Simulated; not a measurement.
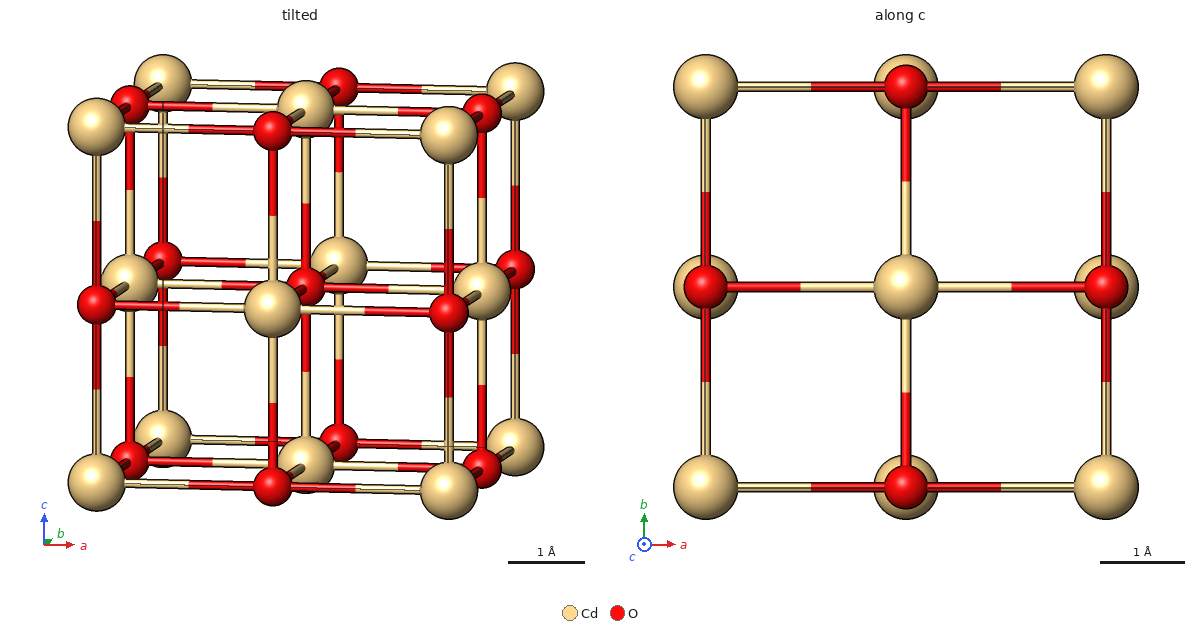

An orthographic ball-and-stick view of the structure, slightly off an axis and along the c axis. The frame is the conventional unit cell; atoms at its boundary are shown with their periodic copies. Cell: a = 4.77 Å, b = 4.77 Å, c = 4.77 Å, α = 90.00°, β = 90.00°, γ = 90.00°.

It derives from a random cell made by a generator, so it need not be a real form of the compound. Earlier steps of the study, as a rule a relaxation of our own, may have changed the cell and positions, so they can lie some per cent off the listed ones. A calculation with the program used it as input.

Explain the picture.

Answer. The formula is CdO. It is face-centred cubic, space group Fm-3m (No. 225). Among the common structure types it is rock salt (NaCl type). The cell has 8 atoms, namely 4 Cd, 4 O. The Cd atoms are each bonded to six O in an octahedral arrangement at about 2.4 Å. About every O there are six Cd in an octahedral arrangement at about 2.4 Å. The bonds build a three-dimensional framework.

The numbers come from DFT LDA, scalar-relativistic, plane waves, PAW, using a basis cut at 420 eV, k-points about 0.11 Å⁻¹ apart, Gaussian smearing of 0.1 eV, no spin polarisation.

How large a gap does the method give, if there is one?

Answer. No gap: in this calculation bands cross the Fermi level.

What are the atomic charges by Bader's partition?

Answer. Cd +1.13 e; O -1.13 e.

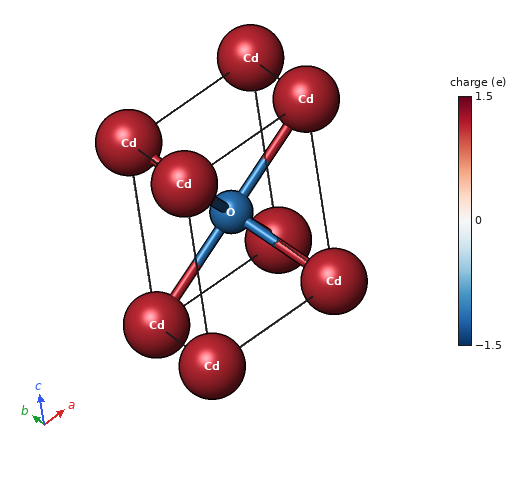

The atoms coloured by those charges. The run's cell of 2 atoms is drawn, so axes and origin can differ from the first picture.

Is this the optimised geometry for these settings?

Answer. No. All forces vanish to within 0.01 eV/Å. The pressure is -11.3 GPa, so the cell would contract.

Cost: a run of the LDA single point behind this (2 atoms in its input) took 22 s of wall time on one thread of Arm Neoverse V1, with a peak memory of 0.39 GiB. Launch command: `dft run input.yaml --threads 1 --pin off --max-ram 2560MiB --backend cpu --events-out ev --progress --plain --runs-dir out`. The host was shared with other jobs. The program was a development build.
